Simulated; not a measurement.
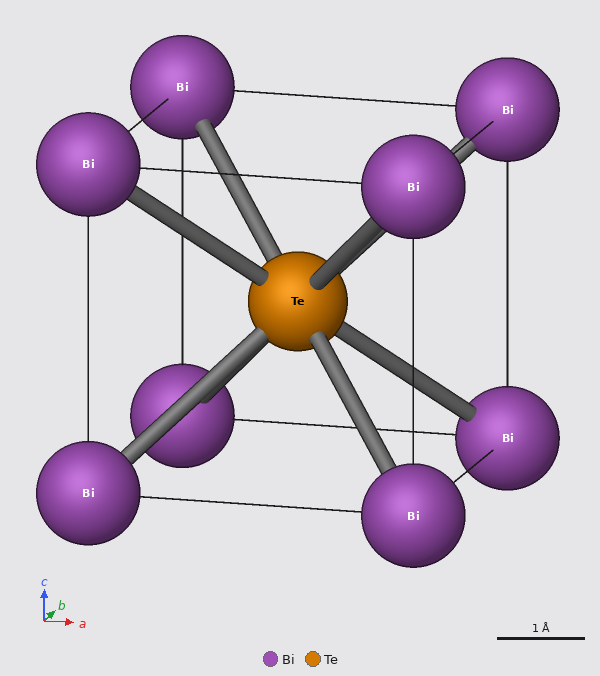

The starting point is a crystal of BiTe (built on the CsCl type). The picture is a ball-and-stick view of the cell of the calculation, seen slightly off an axis.

These are results of DFT PBE, scalar-relativistic, plane waves, PAW, not measurements. (plane-wave cutoff 420 eV; k-point mesh 10 × 10 × 10; occupations gaussian; smearing width 0.05 eV; no spin polarisation)

Now this is done to it. The cell is strained by +1.0 % along [1 1 0], −1.0 % along [1 −1 0], none along the third axis (volume 0.0 %), the atoms keeping their fractional coordinates. No relaxation follows.

What is the effect?

Some distances before and after: Bi–Te 3.389 → 3.366 to 3.412 Å. The space group (tolerance 0.01 Å) goes from Pm-3m (No. 221) to Cmmm (No. 65). The energy changes by less than 1 meV per atom. Pressure: 0.0 GPa before, 0.1 GPa after. The principal stresses (compression positive) are 0.3 GPa along [1 −1 0], −0.1 GPa along [1 1 0], none along the third axis. All forces vanish by symmetry.

Cost: of two timed runs behind this (PBE single point; inputs of 2 atoms), the shorter took 1.9 s of wall time and the longer 5.5 s, on 2 threads of Arm Neoverse V2. The hosts were shared, so the times are rough. The program was a development build.
